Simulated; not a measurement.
System: NiAs-type KF, space group P6_3/mmc, 4 atoms in the cell, relaxed with r2SCAN; a = 3.660 Å, c = 6.479 Å (hexagonal axes). Starting point: PBE, built-in PAW set, no spin polarisation, no spin-orbit coupling, 6×6×2 k mesh, 420 eV cutoff, fixed occupations. Many-body step: G0W0 with empty bands 224, screening cutoff 120 eV and frequency treatment contour deformation.

In PBE the smallest gap over these k points is 6.20 eV, with direct gaps of 6.20 eV at Γ, 7.67 eV at A and 8.30 eV at M.

### What does G0W0 give?

Over the k points that were corrected, the smallest gap goes from 6.20 eV in PBE (direct at Γ) to 9.57 eV in G0W0 (direct at Γ), a change of +3.37 eV (+54 %). Counted from the valence top, the lowest empty level moves by +3.37 eV at Γ, +3.55 eV at A and +4.05 eV at M; over the 14 points that were corrected the shifts run from +3.37 to +4.11 eV: a spread of 0.74 eV on a mean of 3.81 eV, so one scissor shift doesn't describe this level. Only two empty levels a point were corrected, so a higher one could drop under them. The quasiparticle weight (renormalisation factor) lies between 0.79 and 0.89 for the top filled and first empty levels.

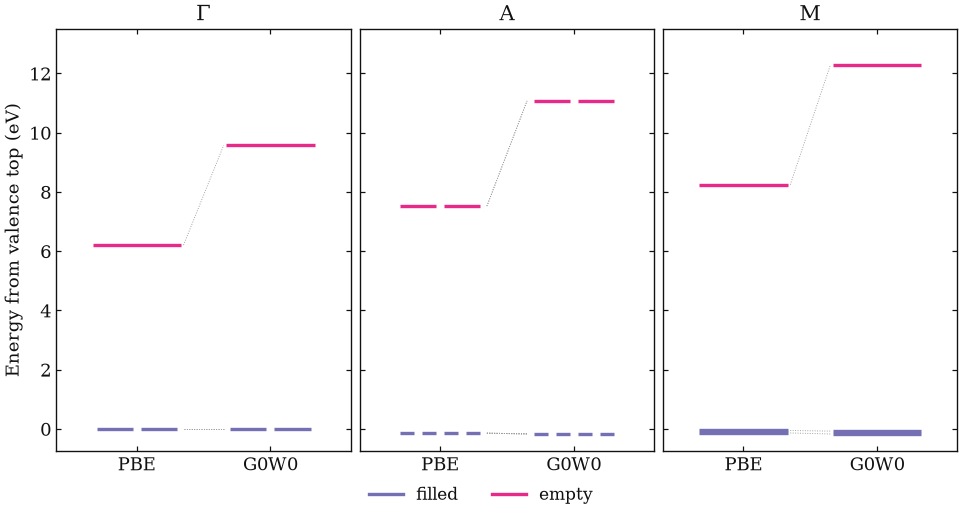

Levels at Γ, A and M in PBE and in G0W0, each set counted from its own valence top. Degenerate partners of corrected states are drawn at the same energy.

| k point | PBE direct gap (eV) | G0W0 direct gap (eV) |
| --- | --- | --- |
| Γ | 6.20 | 9.57 |
| A | 7.67 | 11.24 |
| M | 8.30 | 12.37 |

The k mesh is coarse (spacing up to 0.48 Å⁻¹), so the values aren't converged. The usual form of KF is rocksalt. Bands, cutoffs and mesh are finite, so these values aren't at the basis limit.

The run behind this (4 atoms in its input) took 3.4 min on 2 threads of Intel Xeon at 2.5 GHz (Skylake/Cascade Lake), with a peak memory of 0.52 GiB. The command was `dft run input.yaml --threads 2 --pin off --max-ram 2211MiB --backend cpu --events-out ev --progress --plain --runs-dir out`. The host was shared, so the time is rough. The program was a development build.
